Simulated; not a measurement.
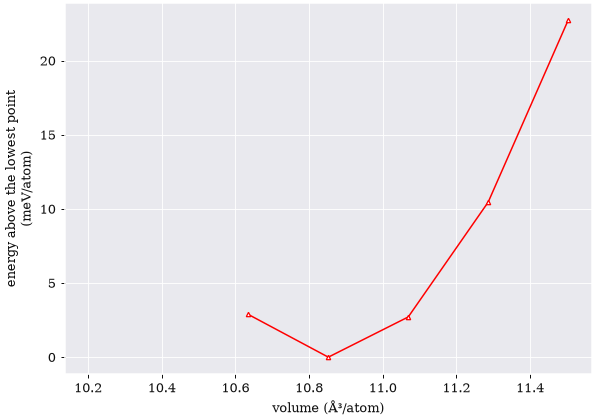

The picture above shows the energy above the lowest point against volume for Ti₂O₃, space group Pn-3m (No. 224) (one of a set of cubic test structures, which need not be the stable phase).

How it was computed, with a development build: equation of state of a cubic crystal from periodic Kohn-Sham density functional theory without spin, third-order Birch-Murnaghan fit to the free energies; pressure corrected for the finite basis. Level: PBE.

| setting | value |
| --- | --- |
| structure type | cubic X2O3 |
| atoms in cell | 10 |
| space group number | 224 |
| lattice centring | simple cubic |
| k mesh | 12×12×12 |
| occupation method | Fermi–Dirac |
| occupation width | 0.06123 eV |
| wave cutoff | 700 eV |
| datasets | hard PAW |
| density tolerance | 1e−09 eV |
| bands | 52 |
| density cutoff ratio | 4 |
| search for lower states | default |

The points at volume 10.20 Å³/atom and 10.42 Å³/atom are left out of the plot. What values does the calculation give there?

```json
{"volume (Å³/atom)": "10.20", "energy above the lowest point (meV/atom)": "28.0"}
{"volume (Å³/atom)": "10.42", "energy above the lowest point (meV/atom)": "12.0"}
```

Note: cubic model structure, not the ambient form; modest k-mesh, values are not fully converged in k.
